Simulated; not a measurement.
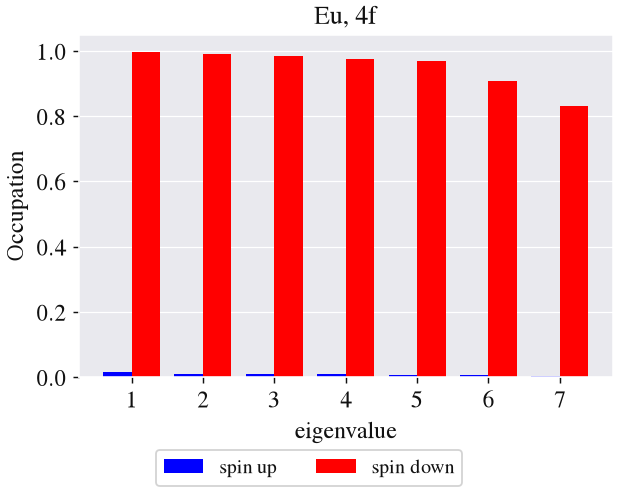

Eigenvalues of the local occupation matrix of the f shell (Löwdin-orthogonalised atomic projectors).

Input of the run:

```
crystal:
  lattice:
    - [2.4472612448, 4.2387808097, -3.9055244414]
    - [-2.4472612448, -4.2387808097, -3.9055244414]
    - [-7.3417837246, 4.2387808154, 0.0]
  atoms:
    - { symbol: Eu, position: [0.7505548449, 0.2519273375, 0.5018142976], spin: -6.0 }
    - { symbol: La, position: [-0.0027517042, 1.0033096365, 1.0000932083] }
    - { symbol: Eu, position: [0.4997636046, 0.5026753328, 1.0008307735], spin: -6.0 }
    - { symbol: La, position: [0.2456063204, 0.744347562, 0.5018085023] }
    - { symbol: Ni, position: [-0.0016447255, -0.0003016257, 0.668810457], spin: 0.48 }
    - { symbol: Ni, position: [0.2530335806, 0.7532940316, 0.1662387339], spin: -0.48 }
    - { symbol: Ni, position: [0.7524099202, 0.2481251745, 0.1669380424], spin: 0.48 }
    - { symbol: Ni, position: [0.5004117815, 0.507261861, 0.6669685253], spin: -0.48 }
    - { symbol: Ni, position: [0.5051270187, 0.502391855, 0.3342956368], spin: -0.48 }
    - { symbol: Ni, position: [0.7515386722, 0.246862129, 0.8329274903], spin: 0.48 }
    - { symbol: Ni, position: [0.252588757, 0.7527896993, 0.8288330387], spin: -0.48 }
    - { symbol: Ni, position: [0.0050959277, 0.9951521226, 0.3323506585], spin: 0.48 }
    - { symbol: Ni, position: [0.3683161998, 0.1210997263, 0.7487900894], spin: 0.53 }
    - { symbol: Ni, position: [0.6338170567, 0.8729900616, 0.2502781474], spin: 0.53 }
    - { symbol: Ni, position: [0.1255481059, 0.3757721702, 0.2500965606], spin: -0.53 }
    - { symbol: Ni, position: [0.8696729592, 0.6223211793, 0.7523301221], spin: 0.53 }
    - { symbol: Ni, position: [0.2502561597, 0.246794693, 0.5006285158], spin: 0.53 }
    - { symbol: Ni, position: [0.504732361, 1.0053605346, 0.9985276724], spin: -0.53 }
    - { symbol: Ni, position: [0.9997845856, 0.5021704509, 0.997461935], spin: 0.53 }
    - { symbol: Ni, position: [0.7519005849, 0.7538959356, 0.4988094793], spin: -0.53 }
    - { symbol: Ni, position: [0.1243672501, 0.3744637688, 0.7502986339], spin: -0.53 }
    - { symbol: Ni, position: [0.3687669326, 0.1198537034, 0.2500760809], spin: -0.53 }
    - { symbol: Ni, position: [0.8780274284, 0.6255660071, 0.2504300599], spin: -0.53 }
    - { symbol: Ni, position: [0.6273509828, 0.8786725339, 0.7504143928], spin: 0.53 }
basis:
  ecutwfc: 420
kpoints:
  mp_grid: { grid: [1, 1, 1], shift: [0.0, 0.0, 0.0] }
hamiltonian:
  xc: pbesol
scf:
  occupations: { method: gaussian, width: 0.05 }
output:
  forces: true
  stress: true
  eigenvalues: true
  populations: true
  hubbard: { sites: [{ species: Eu, l: f }] }
magnetization:
  spin_polarized: true
```

Command:
```bash
dft run input.yaml --threads 8 --pin off --max-ram 14336MiB --backend cpu --events-out ev --progress --plain --runs-dir out
```

How many states of the shell are filled, counting eigenvalues over 0.6?

Counting eigenvalues over 0.6 as filled, Eu has 7 filled f states (f⁷), 0 up and 7 down; the eigenvalues sum to 6.7.

The run may have settled in a state above the lowest, so this need not be the ground state. The atoms aren't at rest in this cell (largest force 0.7 eV/Å), so the relaxed material can differ. Some starting moments didn't survive the run. The k mesh is coarse for this system. Spin-orbit coupling is left out, which matters for Eu. Open shells can settle in several states, and this one need not be the lowest.

Time and hardware: a run of the PBEsol single point behind this (24 atoms in its input) took 14 s of wall time on 8 threads of Arm Neoverse V2, with a peak memory of 0.95 GiB. The host was shared, so the time is rough. The program was a development build.
